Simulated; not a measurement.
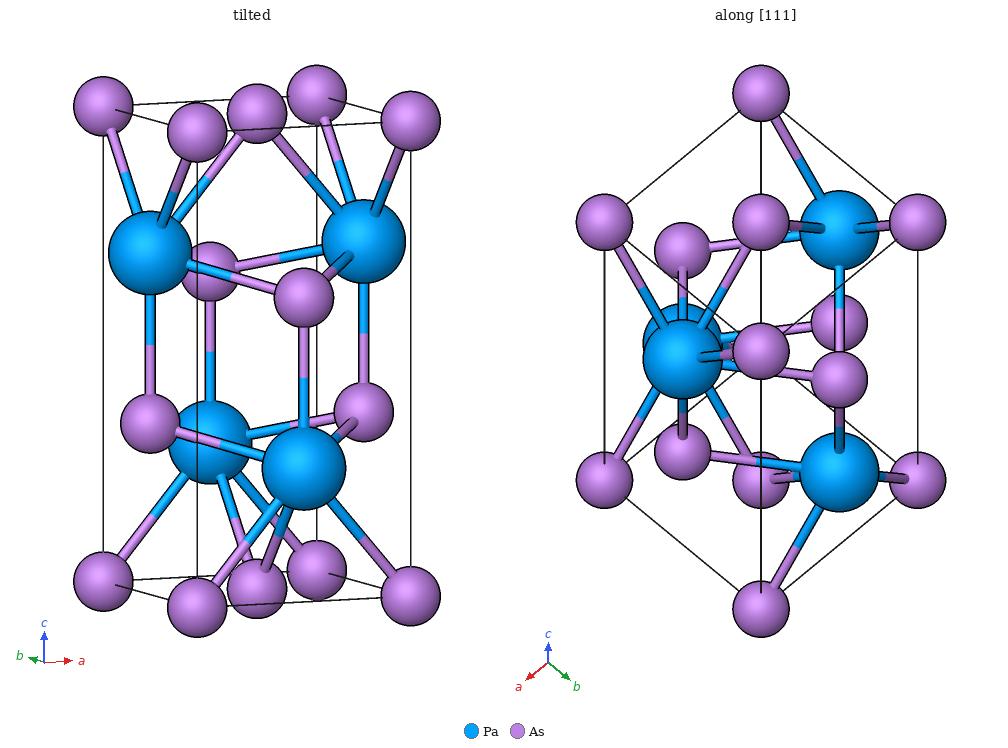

Figure: ball-and-stick view slightly off an axis and along [111]. Thin lines show the conventional unit cell, with boundary atoms drawn in all their periodic places.

It has the composition PaAs₂. The atoms follow space group P4/nmm (No. 129); the Bravais lattice is primitive tetragonal. Cell content 2 Pa, 4 As; Z = 2. About every Pa there are nine As. As takes two kinds of site: 2c with five Pa; 2a with four Pa. The bonds build a three-dimensional framework.

The initial geometry was a structure type known for this compound. It was relaxed with the program, DFT PBE, scalar-relativistic, plane waves, PAW under a constraint or pressure on the cell, so some stress remains.

At this level of theory the cell isn't at rest (stretched, at -5 GPa), so its distances can differ from those at equilibrium, the more so the softer the solid.

Timing: the PBE fixed-volume relaxation behind this (6 atoms in its input) took 50 s (wall time) on 4 threads of Arm Neoverse V2, with a peak memory of 0.69 GiB. The host was shared, so the time is rough. The program was a development build.
